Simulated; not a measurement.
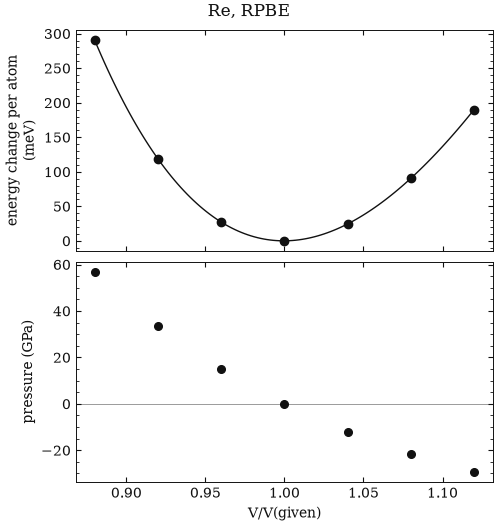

Plotted: energy change per atom and pressure against V/V(given) for Re, space group P6/mmm (No. 191).

Cell as given: a = 4.396 Å, b = 4.396 Å, c = 2.755 Å, α = 90.00°, β = 90.00°, γ = 120.00°; 3 atoms.

Calculation: plane-wave DFT, scalar-relativistic PAW made under PBE with cores redone for the functional, no dispersion; the given relaxed cell is scaled uniformly, energy at zero smearing counts from the unscaled cell, pressure at the given Fermi-Dirac smearing is positive in compression. Level: RPBE, no spin polarisation.

```tsv
setting	value
wave cutoff	420 eV
smearing width	0.1 eV
k mesh	9×9×13
```

V(given) is 15.37 Å³/atom.

> What equilibrium volume and bulk modulus follow from the curve?

A third-order Birch–Murnaghan fit gives V0 = 15.36 Å³/atom, B0 = 336 GPa and B′ = 4.4.

> What does the pressure do across the range?

It falls from 56.92 GPa at V/V(given) 0.88 to −29.43 GPa at 1.12, and changes sign near 1.00.

Run times: 7 timed runs behind this (RPBE equation of state; inputs of 3 atoms) needed 2.1 to 3.5 s of wall time each (median 2.7 s), on 2 threads of Intel Xeon Platinum 8559C (Emerald Rapids). The hosts were shared, so the times are rough. The program was a development build.
